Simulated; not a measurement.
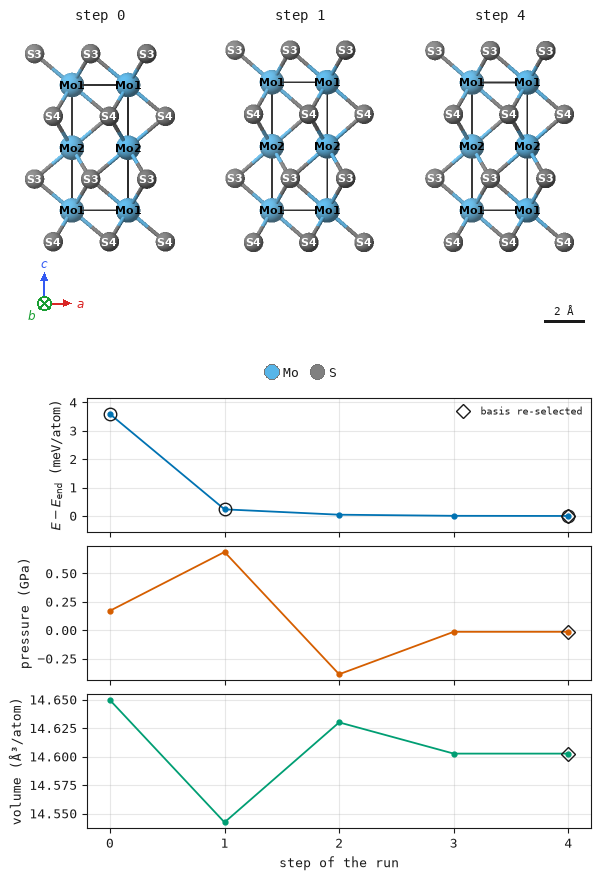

Frames of a relaxation of a crystal of MoS (built on the nickel arsenide type), marked on the history of the run. The picture is a ball-and-stick view of the cell of the calculation, seen along the b axis.

These are results of DFT PBE, scalar-relativistic, plane waves, PAW, not measurements. (plane-wave cutoff 420 eV; k-point mesh 12 × 12 × 8; occupations gaussian; smearing width 0.1 eV; no spin polarisation; cell and atoms relaxed; force threshold 0.01 eV/Å; at most 80 steps)

What happens along the run?

Answer. Over 3 accepted moves (4 points after the start) the energy falls by 3.6 meV per atom. All forces vanish by symmetry, so only the cell relaxes. Pressure: 0.17 GPa at the start and −0.01 GPa at the end. At 1 point the geometry stayed and the basis and grid were re-selected for the new cell (energy shift of less than 0.05 meV per atom at most each time). The atoms keep their places relative to the cell (all moves are under 0.005 Å). Cell: a = b 3.270 → 3.232 Å (−1.1 %), c 6.330 → 6.456 Å (+2.0 %). Volume −0.3 %. Some distances before and after: Mo1–S3 2.463 → 2.467 Å. The space group stays P6_3/mmc (No. 194). Energy changes below include the shifts from bases selected anew. From step 0 to 1: volume −0.7 %, energy −3.4 meV per atom. From step 1 to 4: volume +0.4 %, energy −0.2 meV per atom.

Cost: a run of the PBE cell relaxation behind this (4 atoms in its input) took 34 s of wall time on one thread of Arm Neoverse V2, with a peak memory of 0.41 GiB. Launch command: `dft run input.yaml --threads 1 --pin off --max-ram 2560MiB --backend cpu --events-out ev --progress --plain --runs-dir out`. The host was shared, so the time is rough. The program was a development build.
